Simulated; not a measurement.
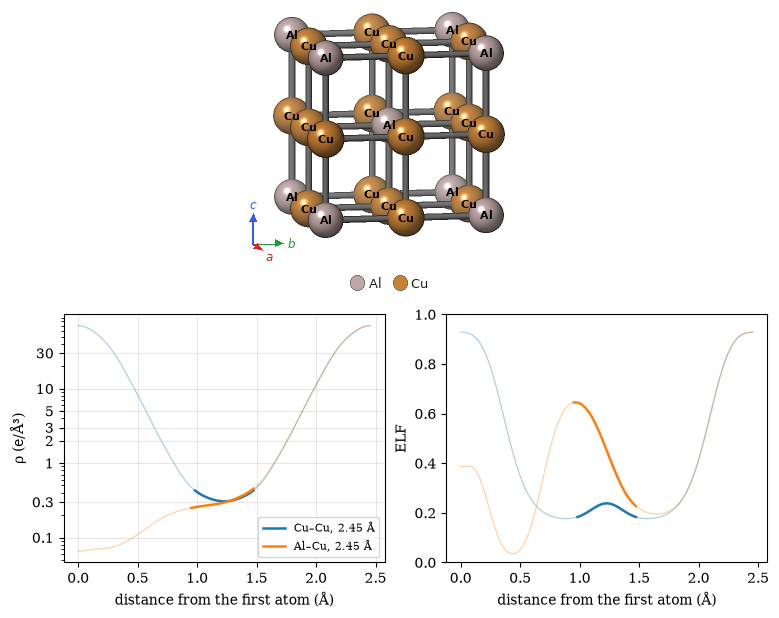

The picture shows: AlCu₃. Valence electron density and ELF along straight lines between neighbouring atoms. Thin, pale parts lie inside the atomic spheres. The structure is drawn too.

Space group Im-3m; a structure generated by program, which may or may not match a known phase; computed without spin polarisation.

All numbers below come from DFT PBE, scalar-relativistic, plane waves, PAW.

The density is the valence pseudo-density of a PAW calculation; it isn't the true density close to the nuclei.

```
Al Cu
1.0
     4.90953    0.00000    0.00000
     0.00000    4.90953    0.00000
     0.00000    0.00000    4.90953
Al Cu
2 6
Direct
  0.00000 0.00000 0.00000
  0.50000 0.50000 0.50000
  0.50000 0.00000 0.00000
  0.00000 0.50000 0.50000
  0.00000 0.50000 0.00000
  0.50000 0.00000 0.50000
  0.00000 0.00000 0.50000
  0.50000 0.50000 0.00000
```

What can be read from the curves?

Answer. Cu–Cu (2.45 Å): ρ at the midpoint is about 0.31 e/Å³; the ELF is about 0.25 at the midpoint; no shared electron pair shows on this line.
Al–Cu (2.45 Å): ρ at the midpoint is about 0.3 e/Å³; the ELF peaks at about 0.65 between the atoms.

The PBE cell relaxation behind this (4 atoms in its input) took 23 s on one thread of Intel Xeon Platinum 8259CL (Skylake/Cascade Lake), with a peak memory of 0.52 GiB. The command was `dft run input.yaml --threads 1 --pin off --max-ram 2560MiB --backend cpu --events-out ev --progress --plain --runs-dir out`. The host was shared, and the program was a development build.
